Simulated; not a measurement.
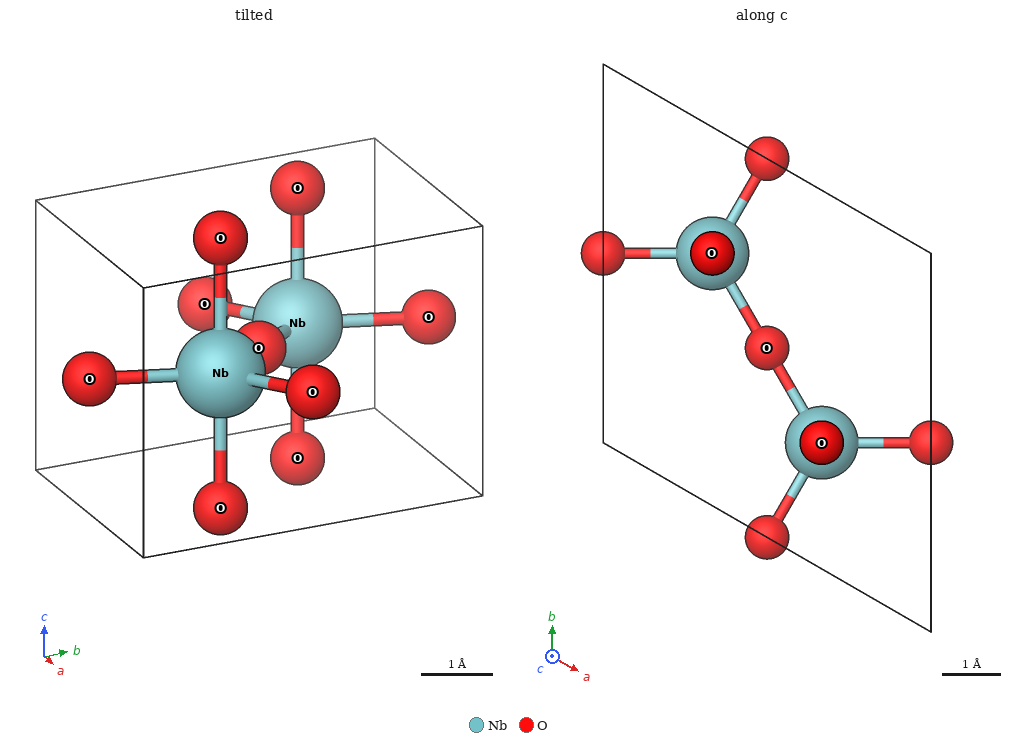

This ball-and-stick model is shown slightly off an axis and along the c axis. One conventional unit cell is framed, with atoms on its boundary repeated. Cell: a = 6.61 Å, b = 6.61 Å, c = 3.90 Å, α = 90.00°, β = 90.00°, γ = 120.00°.

The structure was taken from a structure type filled with these elements by a generator (whether the compound takes this form wasn't checked). Earlier steps of the study, as a rule a relaxation of our own, may have changed the cell and positions, so they can lie some per cent off the listed ones. It was run through an electronic-structure code as a DFT input.

Give a description of the structure.

The structure is one of Nb$_{2}$O$_{5}$. It belongs to space group P6/mmm (No. 191) and has a primitive hexagonal lattice. Cell content: 2 Nb, 5 O, that is 1 formula unit. Each Nb has five O in a trigonal bipyramidal arrangement at about 1.9 Å. Each O atom is coordinated by two Nb in a linear arrangement at about 1.9 Å. The bonds build a three-dimensional framework.

Setup: DFT PBEsol, scalar-relativistic, plane waves, PAW; an energy cutoff of 420 eV, 6×6×8 k-mesh, Gaussian smearing of 0.02 eV, no spin polarisation.

What is the band gap, if any?

A semiconductor at this level, with a gap of 1.76 eV, indirect.

State the Bader charges by element.

Nb +2.74 e; O -1.10 e.

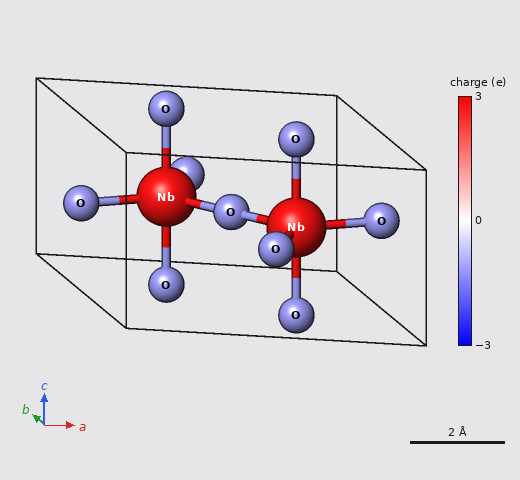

The atoms coloured by those charges. The run's cell of 7 atoms is drawn.

Are forces and stress small enough to call this relaxed?

No. All forces vanish to within 0.01 eV/Å. The pressure is -2.8 GPa, so the cell would contract.

Run time: the PBEsol single point behind this (7 atoms in its input) took 25 s (wall time) on 4 threads of Arm Neoverse V2, with a peak memory of 0.74 GiB. Command: `dft run input.yaml --threads 4 --pin off --max-ram 8192MiB --backend cpu --events-out ev --progress --plain --runs-dir out`. The host was shared, so the time is rough. The program was a development build.
